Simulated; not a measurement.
Wannier-function calculation, with input and output: HgS

System: HgS (Fm-3m, 2 atoms in the cell).
Method: maximally localised Wannier functions of PBE bands, plane waves, PAW, no spin polarisation.

The structure was built on a prototype by a generator. The geometry comes from this level: r2SCAN. It belongs to a series of runs on one base structure; here: metal d. Figures and captions count atoms from 1; the log counts them from 0 in places.

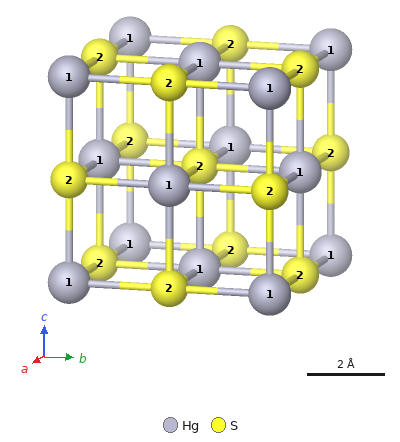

The structure as given in the input (ball-and-stick view of the cell 4 times as large as that of the calculation, set on its symmetry axes, seen slightly off an axis; atoms are numbered from 1 in the order of the input).

Input file
```yaml
crystal:
  lattice:
    - [0.0, 2.7573210706, 2.7573210706]
    - [2.7573210706, 0.0, 2.7573210706]
    - [2.7573210706, 2.7573210706, 0.0]
  atoms:
    - { symbol: Hg, position: [0.0, 0.0, 0.0] }
    - { symbol: S, position: [0.5, 0.5, 0.5] }
kpoints:
  mp_grid: { grid: [6, 6, 6] }
  band_path:
    path:
      - [[0.0, 0.0, 0.0], [0.5, 6.924531640996e-36, 0.5], [0.625, 0.25, 0.625]]
      - [[0.375, 0.375, 0.75], [0.0, 0.0, 0.0], [0.5, 0.5, 0.5], [0.5, 0.25, 0.75], [0.5, 6.924531640996e-36, 0.5]]
    npoints: 10
hamiltonian:
  xc: pbe
scf:
  occupations: { method: fermi_dirac, width: 0.02 }
  n_extra_bands: 6
output:
  forces: false
  stress: false
  eigenvalues: true
  wannier:
    kmesh: [6, 6, 6]
    projections: [{ species: Hg, l: d, shell: 5 }]
    minimise: true
    write_hr: true
    conv_tol: 1.0e-08
    max_iter: 3000
```

File wannier.win
```
! dft wannier90 interface
! projections by site (counted from 0) and shell: 0 5D
! states of the run's bands (counted from 1): 6-10
! their least projectability: 0.6075
num_bands = 5
num_wann  = 5
num_iter  = 2000
conv_tol = 1e-8
conv_window = 5
guiding_centres = true
write_hr = true

begin unit_cell_cart
Ang
                      0.0             2.7573210706             2.7573210706
             2.7573210706                      0.0             2.7573210706
             2.7573210706             2.7573210706                      0.0
end unit_cell_cart

begin atoms_frac
Hg                       0.0                      0.0                      0.0
S                        0.5                      0.5                      0.5
end atoms_frac

mp_grid = 6 6 6
```

Run on 4 threads of Arm Neoverse N1, 90 GiB of memory available, shared host.

Launched with:
```bash
dft run input.yaml --threads 4 --pin off --max-ram 3686MiB --backend cpu --events-out ev --progress --plain --runs-dir out
```

The program's output
```
scf.n_extra_bands = 6 over 13 filled bands (N_el = 26.0): the run solves 19 bands
Engine: dft, aarch64-unknown-linux-gnu
Pseudopotentials: kind: paw
Pseudopotential: Hg, paw, valence charge 20, recommended cutoff 420 eV (normal), Hg.paw
Pseudopotential: S, paw, valence charge 6, recommended cutoff 420 eV (normal), S.paw
Functional definition: PBE
  parameter kappa = 0.804
  parameter beta = 0.06672455060314922
  exchange = pbe_x(kappa = kappa, mu = beta*pi^2/3)
  correlation = pbe_c(beta = beta)
Crystal: 2 atoms, lattice volume = 41.927 Å³
Basis set: ecut = 420 eV, 869 PW (Γ)
Bands: 19, of which v1, the nominal top of the filled ones, is band 13 counted from 1 (12 counted from 0)
Symmetry: 48 space group operations
Space group: Fm-3m (ITA 225), of the structure as read, at distance tolerance 3.5e-5 Å
k-points: 16 of 216
Non-local potential: Hg, projectors of the file, l = 0: 3, l = 1: 2, l = 2: 2, l = 3: 1
Non-local potential: S, projectors of the file, l = 0: 2, l = 1: 2, l = 2: 2
PAW form: soft (Blöchl's): semilocal exchange-correlation on the pseudo side does not see the compensation charge
PAW one-centre angular grid: Hg, 590 points (default); XC on 64 Gauss nodes
PAW one-centre angular grid: S, 110 points (default); XC on 64 Gauss nodes
Initial density: superposition of atomic densities (neutral atoms: chi_scale 0, normalization atom), corrected by the library's trained network
Initial wavefunctions: pseudopotential atomic-orbital guess
Functional: x = pbe(κ = 0.804, μ = 0.2195149727645171), c = pbe(β = 0.06672455060314922)
SCF iter   1: F=—  HF=-14715.413649 eV  |F-HF|=—  |Δ(HF+E_count)|=         —  Δρ=1.92e-3  dr2=1.92e-3  ethr=1.77e-3  ⟨swp⟩=5.7  Hψ=1491  notcnv=0
preconditioner: auto → none  [insulator: Δε(μ)=0.134 eV  Ē_g=13.385 eV  σ=0.020 eV  W_gap=0.84  n_scr=14 (ndim 8)  ℏωp=24.3 eV  f_vac=0.007  D(μ)=1.75/eV (n_scr^D=14)  ε∞_Penn≈4.3]
SCF iter   2: F=—  HF=-14715.414090 eV  |F-HF|=—  |Δ(HF+E_count)|=   4.41e-4  Δρ=8.51e-4  dr2=4.21e-4  ethr=7.38e-6  ⟨swp⟩=2.2  Hψ=584  notcnv=0  defer=18
SCF iter   3: F=—  HF=-14715.414047 eV  |F-HF|=—  |Δ(HF+E_count)|=   4.32e-5  Δρ=3.71e-4  dr2=4.18e-5  ethr=1.62e-6  ⟨swp⟩=2.1  Hψ=398  notcnv=0  defer=18
SCF iter   4: F=—  HF=-14715.414032 eV  |F-HF|=—  |Δ(HF+E_count)|=   1.45e-5  Δρ=7.54e-5  dr2=1.55e-6  ethr=1.61e-7  ⟨swp⟩=2.1  Hψ=444  notcnv=0  defer=18
iter 5 did not close the SCF: its close was put off for the readings that it lacked (scf_convergence_deferred on its scf_iter line)
SCF iter   5: F=-14715.414033 eV  HF=-14715.414033 eV  |F-HF|=1.08e-8  |Δ(HF+E_count)|=   6.34e-7  Δρ=1.22e-5  dr2=3.44e-8  ethr=5.97e-9  ⟨swp⟩=2.8  Hψ=462  notcnv=0  defer=18
SCF iter   6: F=-14715.414033 eV  HF=-14715.414033 eV  |F-HF|=6.37e-10  |Δ(HF+E_count)|=   2.43e-8  Δρ=1.12e-6  dr2=1.35e-10  ethr=1.32e-10  ⟨swp⟩=4.6  Hψ=1051  notcnv=0
SCF 1 converged in 6 iterations: F = -14715.414033 eV  dr2 = 1.35e-10
  greatest PAW one-centre occupation: 1.000 electrons in one spin orbital (limit 2), on the Hg atom at site 0 (counted from 0), in its partial waves of l = 0
```

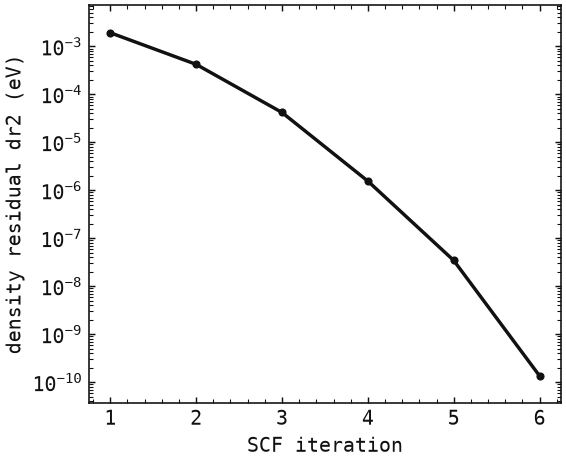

Convergence of the self-consistent field: density residual dr2 against the SCF iteration. The residual falls at every step.

```
NSCF: frozen V_eff on 62 k-points
NSCF: frozen V_eff on 19 k-points
WARN: eigensolver did not converge (k=4): 1 band(s) unlocked after 20 sweeps at ethr=1.44e-12 eV (storage-precision floor; scheduled 1.00e-12 eV) (lowest unlocked band 18, counted from 0; max residual 2.89e-6 eV among the unlocked bands, 2.89e-6 eV over every band; other slots of this pass that fall short are told together in one closing line; warning suppressed until the next SCF loop or pass starts)
the Wannier pass solved 19 of the 216 points of its mesh, and has the states at the others by symmetry: states obtained by the crystal's operations at points that were solved too leave a residual of 3.03e-13 eV (read by the count's bands and the next), within 4.17e-6 eV
SCF converged after 6 iterations
Free energy (F): -14715.414033 eV
Harris-Foulkes:  -14715.414033 eV  (|F-HF|=6.37e-10)
Internal energy: -14715.411399 eV  (E = F + TS)
E sigma→0 (E₀):  -14715.412716 eV
Entropy (-TS):   -0.002634 eV (-1.317 meV/atom)
Fermi energy:    11.036510 eV
--- Per-component energies (eV) ---
  E_band       = -423.963288
  E_kinetic    = 708.774810
  E_local      = -2987.243416  (includes V_loc(G=0)·N_el)
  E_nonlocal   = 102.647084
  E_hartree    = 1272.985209
  E_xc         = -316.601548
  E_vxc        = -348.579670  (∫ρ·V_xc dr)
  E_paw        = -10544.657525  (= ΣΔE_a)
  E_vpaw       = -445.533357  (= ΣTr[D̂ρ^β])
  E_aug_tail   = 0.000923  (compensation charges beyond the density's cutoff)
  E_ewald      = -2951.316935
  E_smearing   = -0.002634  (= −TS)
  E_closure    = -0.000000  (closes the sum)
  Σ components = -14715.414033   (vs F -14715.414033, Δ=0.00e0)
--- Band table (eV; the first three rows and the last of 16) ---
  k-point 0: bands = ["-103.2819", "-51.7564", "-51.7564", "-51.7564", "-2.4758", "4.5923", "4.5923", "4.5923", "4.6010", "4.6010", "9.6141", "9.6141", "9.6141", "10.1591", "20.4726", "20.4726", "20.4726", "21.6136", "22.0614"]
  k-point 1: bands = ["-103.2819", "-51.7569", "-51.7565", "-51.7565", "-2.2273", "4.4250", "4.4250", "4.5061", "4.6785", "4.6785", "7.6548", "9.9619", "9.9619", "12.2319", "18.1814", "19.3281", "19.3281", "21.3874", "21.3874"]
  k-point 2: bands = ["-103.2819", "-51.7579", "-51.7566", "-51.7566", "-1.6290", "4.0511", "4.1198", "4.1198", "4.8555", "4.8555", "6.2788", "10.6820", "10.6820", "13.8365", "16.2286", "17.3103", "17.3103", "21.8739", "22.2535"]
  k-point 15: bands = ["-103.2818", "-51.7581", "-51.7575", "-51.7572", "-1.3596", "4.3524", "4.3942", "4.7054", "5.0622", "5.5455", "7.0310", "7.3076", "7.9622", "12.1221", "17.8056", "18.4855", "19.0389", "22.6993", "24.1084"]
Wannier search: line search 1 of at most 3000: gauge-dependent spread (as the search counts it) 0.5663720 Å², largest recent change 4.4e-2 Å² and fall left 5.8e-5 Å² against conv_tol 1.0e-8 Å², 0 stops escaped
```

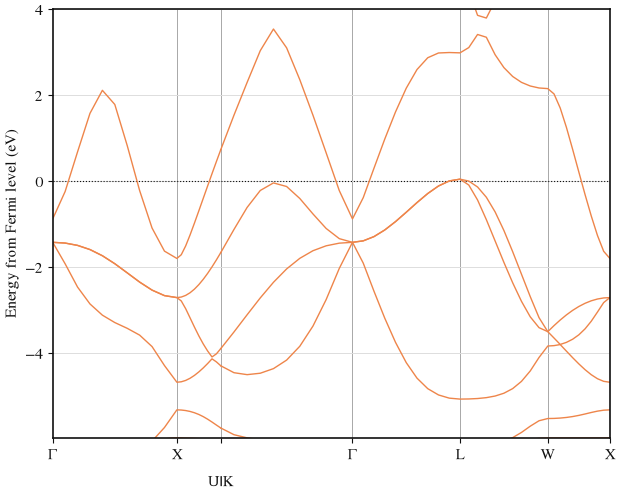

Band structure along Γ–X–U|K–Γ–L–W–X, with energies from the Fermi level. Bands cross the Fermi level: a metal at this level of theory.

Key numbers

- outcome: converged
- space group (tolerance 0.01 Å): Fm-3m (225)
- electrons treated: 26
- free energy: −14715.4140 eV
- total spread of the Wannier functions: 9.385 Å²
- Fermi energy: 11.037 eV
- band gap: none (metallic)
- wall time: 2.3 s (CPU time 6.5 s)
- peak memory: 0.34 GiB

Remarks

Warnings of the run: the eigensolver left some states unconverged. Spin–orbit coupling is left out, which matters for Hg.
